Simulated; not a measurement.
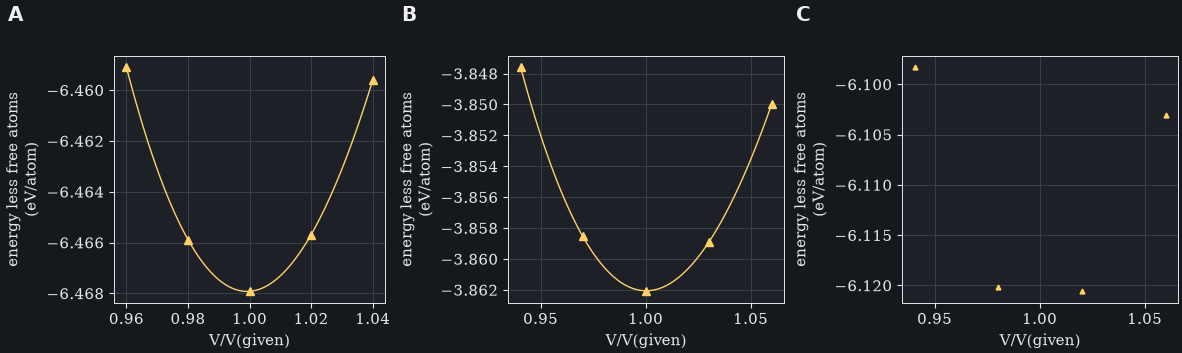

Each panel shows the energy less free atoms against V/V(given) for one of these solids: C, Pm-3m (No. 221), 5.6 Å³/atom; SnSe, F-43m (No. 216), 38.9 Å³/atom; ZrSe₂, P-3m1 (No. 164), 28.3 Å³/atom.

Method: periodic Kohn-Sham DFT of a crystal at fixed atoms, scaled to the stated factor times the given cell; pressure positive in compression, energy less spherical unpolarised free atoms. Level: PBE.

**Match the panels to the solids.**

A is C (energy less free atoms from −6.4679 eV/atom to −6.4591 eV/atom, V0 5.593 Å³/atom, B0 306 GPa); B is SnSe (energy less free atoms from −3.8621 eV/atom to −3.8476 eV/atom, V0 38.93 Å³/atom, B0 30.4 GPa); C is ZrSe₂ (energy less free atoms from −6.1206 eV/atom to −6.0983 eV/atom).

For SnSe, limits of the calculation: small gap, it may come from the mesh.

For ZrSe₂, limits of the calculation: small gap, it may come from the mesh; the atomic fractions, and in a volume scan the shape, are frozen while scaling, which makes layered, chain and framework solids too stiff.

Cost: 14 timed runs behind this took 2.2 s to 2.3 min of wall time each (median 41 s), on one thread of various Intel Xeon processors. The hosts were shared, so the times are rough. The program was a development build.
